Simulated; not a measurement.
System: Y, space group P6/mmm (No. 191).

Structure:
```
Y
1.0
     5.70005    0.00000    0.00000
    -2.85002    4.93639    0.00000
     0.00000    0.00000    3.56280
Y
3
Direct
  0.00000 0.00000 0.00000
  0.33333 0.66667 0.50000
  0.66667 0.33333 0.50000
```

Computed with an electronic-structure code: plane-wave DFT, scalar-relativistic PAW made under PBE with cores redone for the functional, no dispersion; the given relaxed cell is scaled uniformly, energy at zero smearing counts from the unscaled cell, pressure at the given Fermi-Dirac smearing is positive in compression. Level: BLYP, no spin polarisation.

```
       setting   value
   wave cutoff  420 eV
smearing width  0.1 eV
        k mesh  7×7×10
```

V(given) is 33.42 Å³/atom.

Predict the energy change per atom and pressure against V/V(given). The V/V(given) takes the values 0.88, 0.92, 0.96, 1.00, 1.04, 1.08, 1.12.

A third-order Birch–Murnaghan fit gives V0 = 33.29 Å³/atom, B0 = 38.2 GPa and B′ = 3.3. The energy change per atom is 64.44 meV at V/V(given) 0.88 and 51.48 meV at 1.12; the lowest computed point is at V/V(given) 1.00 (0.00 meV), in a single well. The pressure falls from 5.98 GPa at V/V(given) 0.88 to −3.52 GPa at 1.12, and changes sign near 1.00.

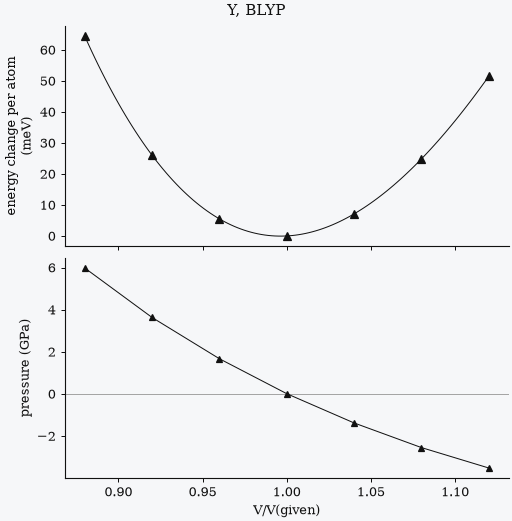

Timing: 7 timed runs behind this (BLYP equation of state; inputs of 3 atoms) took 1.3 to 2.2 s of wall time each (median 1.6 s), on 2 threads of Intel Xeon 6975P-C (Granite Rapids). The hosts were shared, so the times are rough. The program was a development build.
